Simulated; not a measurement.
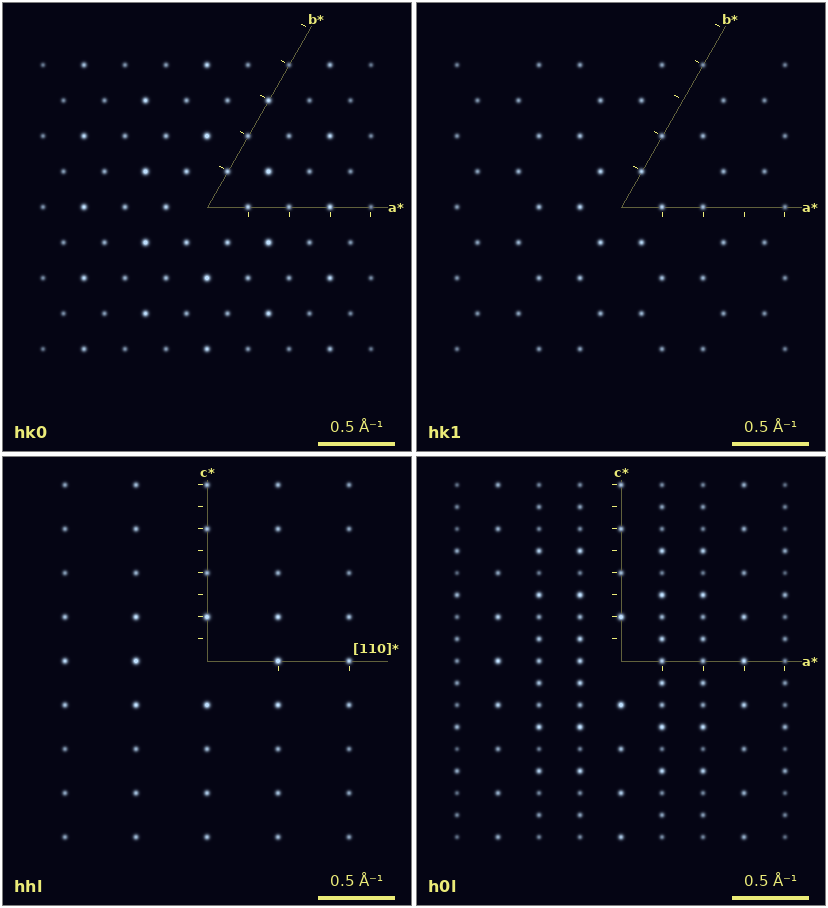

Four undistorted layers of reciprocal space, calculated for a single crystal (X-rays, kinematic |F|², B = 0.5 Å²). Tick marks count the reciprocal lattice steps of the conventional cell along each axis.

**Read the reciprocal cell and give the direct cell.**

a* = 0.271, b* = 0.271, c* = 0.146 Å⁻¹, γ* = 60°; the cell is hexagonal with a = 4.26 Å, c = 6.87 Å (hexagonal axes).

**Which reflection conditions do the layers show?**

Reflections are present only under these conditions. hkl: no condition; hk0: no condition; h0l: no condition; hhl: l = 2n; 00l: l = 2n. The lattice is primitive (P). Further gaps, such as 3 0 1, 0 3 1, 3 0 3, come from atoms on special positions, not from the group's general conditions.

**Which space groups fit?**

The intensities have Laue symmetry 6/mmm (the hk0 layer shows 6mm, hk1 shows 6mm). With these conditions the candidates are P6_3mc (No. 186), P-62c (No. 190), P6_3/mmc (No. 194). Diffraction geometry alone does not choose among them; the structure has P6_3mc. The compound is MgSe. Structure: coordinates from a relaxation with DFT PBE, scalar-relativistic, plane waves, PAW; the starting structure was generated, so it need not be a known form of this composition.

Run time: the PBE cell relaxation behind this (4 atoms in its input) took 31 s (wall time) on one thread of AMD EPYC 7R43 (Zen 3), with a peak memory of 0.49 GiB. Command: `dft run input.yaml --threads 1 --pin off --max-ram 2560MiB --backend cpu --events-out ev --progress --plain --runs-dir out`. The host was shared with other jobs. The program was a development build.
